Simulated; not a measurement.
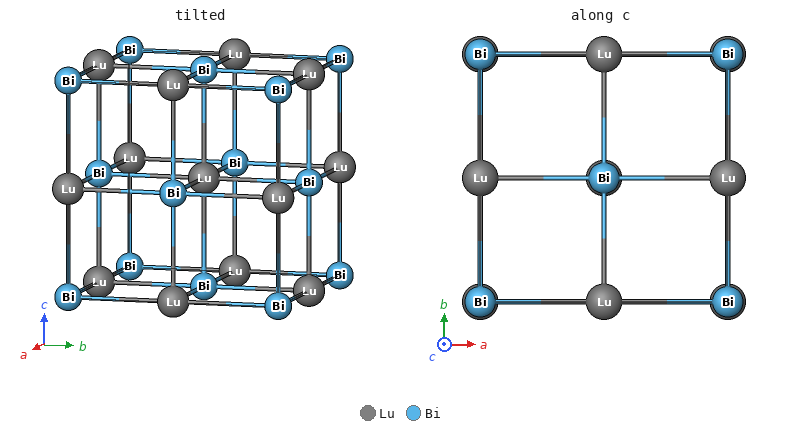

The image is a ball-and-stick drawing of a crystal, viewed slightly off an axis and along the c axis. One conventional unit cell is framed, with atoms on its boundary repeated.

LuBi, rock salt (NaCl type), space group Fm-3m (No. 225), a = 6.230 Å, b = 6.230 Å, c = 6.230 Å, α = 90.00°, β = 90.00°, γ = 90.00°. The structure comes from a structure type filled with these elements by a generator (whether the compound takes this form wasn't checked). Earlier steps of the study may have refined or changed the cell and positions. It was the input of a calculation with the program.

This one geometry was computed with an electronic-structure code (DFT, plane waves, PAW) at five levels of theory: LDA, PBEsol, PBE with spin-orbit coupling, PBE and r2SCAN.

Question: Which level gives the highest pressure at this volume, and what does that say about its equilibrium volume?

Answer: Highest: PBE with spin-orbit coupling (-0.3 GPa) and PBE (0.1 GPa), which points to the largest equilibrium volume. Lowest, with the smallest volume: LDA (-4.7 GPa). Levels within 0.5 GPa of each other can't be told apart.

Question: How does the band gap change with the level of theory?

Answer: All levels give a metal.

Question: Collect the results in a table.

Answer:
| level | cutoff (eV) | k-mesh of the run's cell | gap (eV) | pressure (GPa) |
| --- | --- | --- | --- | --- |
| LDA | 420 | 10×10×10 | metal | -4.7 |
| PBEsol | 420 | 10×10×10 | metal | -2.7 |
| PBE with spin-orbit coupling | 420 | 10×10×10 | metal | -0.3 |
| PBE | 420 | 10×10×10 | metal | 0.1 |
| r2SCAN | 500 | 10×10×10 | metal | -0.8 |

Gaps are taken on the k-mesh, the band path or extra points of each run.

Wall-clock times with 2 atoms in the input: LDA single point, 2.4 s; PBEsol single point, 2.5 s; PBE single point, 2.9 s; r2SCAN single point, 6.8 s; PBE single point with spin-orbit coupling, 20 s. They ran on 2 threads of Arm Neoverse V2. Launch command: `dft run input.yaml --threads 2 --pin off --max-ram 2662MiB --backend cpu --events-out ev --progress --plain --runs-dir out`. Each time covers all that its run computed. The hosts were shared, and the program was a development build.
